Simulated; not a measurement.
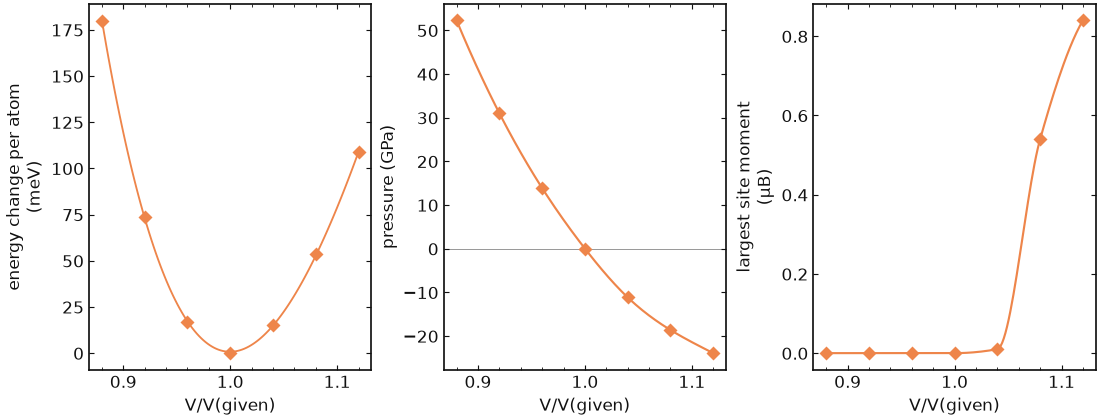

Plotted: energy change per atom, pressure and largest site moment against V/V(given) for Mn, space group P6_3/mmc (No. 194).

Cell as given: a = 2.451 Å, b = 2.451 Å, c = 3.965 Å, α = 90.00°, β = 90.00°, γ = 120.00°; 2 atoms.

Calculation: plane-wave DFT, scalar-relativistic PAW made under PBE with cores redone for the functional, no dispersion; the given relaxed cell is scaled uniformly, energy at zero smearing counts from the unscaled cell, pressure at the given Fermi-Dirac smearing is positive in compression. Level: PBEsol, spin-polarised.

wave cutoff 420 eV; smearing width 0.05 eV; k mesh 17×17×9.

V(given) is 10.32 Å³/atom.

Give the values behind the plot as a table.

```
V/V(given)  energy change per atom (meV)  pressure (GPa)  largest site moment (μB)
      0.88                           180           52.27                      0.00
      0.92                            74           31.02                      0.00
      0.96                            17           13.88                      0.00
      1.00                             0            0.03                      0.00
      1.04                            15          -11.14                      0.01
      1.08                            53          -18.61                      0.54
      1.12                           109          -23.91                      0.84
```

Limits of the calculation: search for a lower magnetic state is off.

Cost: 7 timed runs behind this (PBEsol equation of state; inputs of 2 atoms) needed 18 to 42 s of wall time each (median 23 s), on 2 threads of Intel Xeon Platinum 8259CL (Skylake/Cascade Lake). The hosts were shared, and the program was a development build.
